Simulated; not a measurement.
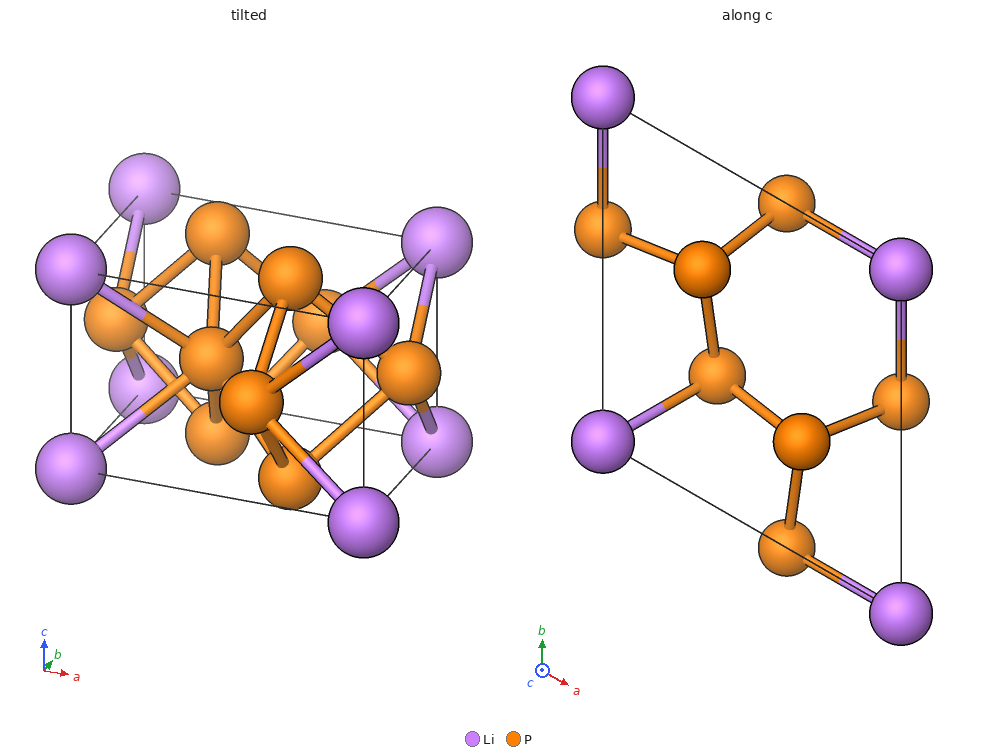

View slightly off an axis and along the c axis, drawn as a ball-and-stick model. One conventional unit cell is outlined, and atoms on its boundary appear in each equivalent place. Cell: a = 5.93 Å, b = 5.93 Å, c = 3.12 Å, α = 90.00°, β = 90.00°, γ = 120.00°.

The structure was taken from a structure type filled with these elements by a generator (whether the compound takes this form wasn't checked). Earlier steps of the study may have refined or changed the cell and positions. It was the input of a calculation with the program.

Notes on the structure:

Answer. The structure is one of LiP5. It is primitive hexagonal, space group P-62m (No. 189). Content of the cell: 1 Li, 5 P (Z = 1). The neighbours of Li are six P in a distorted trigonal prismatic arrangement at about 2.8 Å. P takes two kinds of site: 3g with four P and two Li in a distorted trigonal prismatic arrangement (about 2.4 Å to P, 2.8 Å to Li); 2c with six P in a trigonal prismatic arrangement at about 2.4 Å. The bonds build a three-dimensional framework.

Calculation details: DFT PBE, scalar-relativistic, plane waves, PAW; a kinetic-energy cutoff of 420 eV, a 6×6×12 sampling of the Brillouin zone, Gaussian smearing of 0.1 eV, no spin polarisation.

Does it come out as a metal, or with a gap?

Answer. No gap: in this calculation bands cross the Fermi level.

List the Bader charges.

Answer. Li +0.87 e; P -0.26 to -0.05 e.

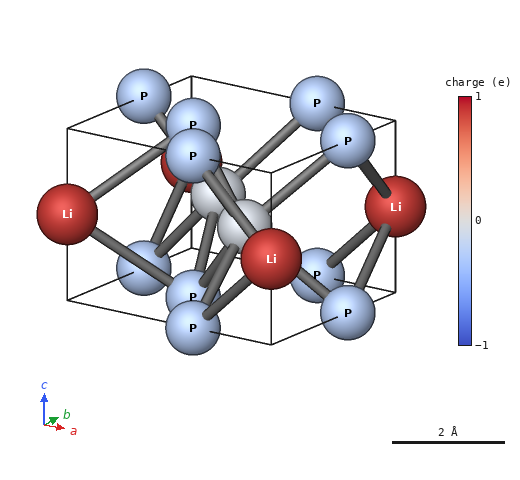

The atoms coloured by those charges. The run's cell of 6 atoms is drawn, so axes and origin can differ from the first picture.

Can this geometry be taken as optimised?

Answer. Yes. All forces vanish to within 0.01 eV/Å. The pressure is 0.0 GPa, close to zero.

The PBE single point behind this (6 atoms in its input) took 1.7 min (wall time) on one thread of Intel Xeon Platinum 8259CL (Skylake/Cascade Lake), with a peak memory of 0.5 GiB. Command: `dft run input.yaml --threads 1 --pin off --max-ram 2048MiB --backend cpu --events-out ev --progress --plain --runs-dir out`. The host was shared, and the program was a development build.
